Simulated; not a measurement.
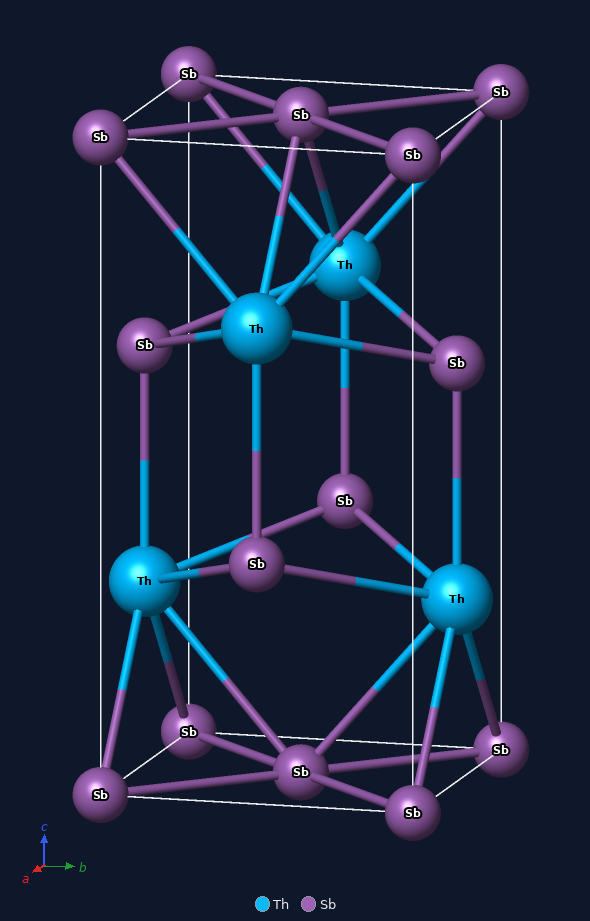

This ball-and-stick model is shown slightly off an axis. The wireframe shows the conventional unit cell. Cell: a = 4.42 Å, b = 4.42 Å, c = 9.15 Å, α = 90.00°, β = 90.00°, γ = 90.00°.

The structure comes from a structure type known for this compound. Earlier steps of the study may have refined or changed the cell and positions. It went into a calculation with the program.

What is this?

Answer. The solid is ThSb2. Space group P4/nmm (No. 129), lattice primitive tetragonal. Content of the cell: 2 Th, 4 Sb (Z = 2). Each Th is bonded to nine Sb at about 3.2 to 3.4 Å. Sb takes two kinds of site: 2c with five Th at about 3.2 to 3.3 Å; 2a with four Th and four Sb (about 3.4 Å to Th, 3.1 Å to Sb). The bonds build a three-dimensional framework.

Electronic-structure method: DFT PBE, scalar-relativistic, plane waves, PAW. Parameters: wavefunction cutoff 420 eV, 6×6×4 k-points, Gaussian smearing of 0.05 eV, no spin polarisation.

Metal or not?

Answer. A metal: bands cross the Fermi level.

Give the Bader charge of each element.

Answer. Th +1.61 e; Sb -1.10 to -0.51 e.

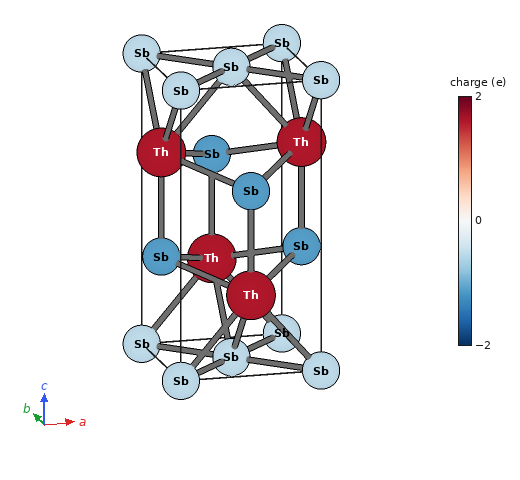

The atoms coloured by those charges. The run's cell of 6 atoms is drawn.

Do the forces and the stress vanish for this geometry?

Answer. Yes. The largest force is 0.01 eV/Å. The pressure is 0.0 GPa, close to zero.

Timing: a run of the PBE single point behind this (6 atoms in its input) took 34 s of wall time on 4 threads of Arm Neoverse V1, with a peak memory of 1.1 GiB. The command was `dft run input.yaml --threads 4 --pin off --max-ram 8192MiB --backend cpu --events-out ev --progress --plain --runs-dir out`. The host was shared, so the time is rough. The program was a development build.
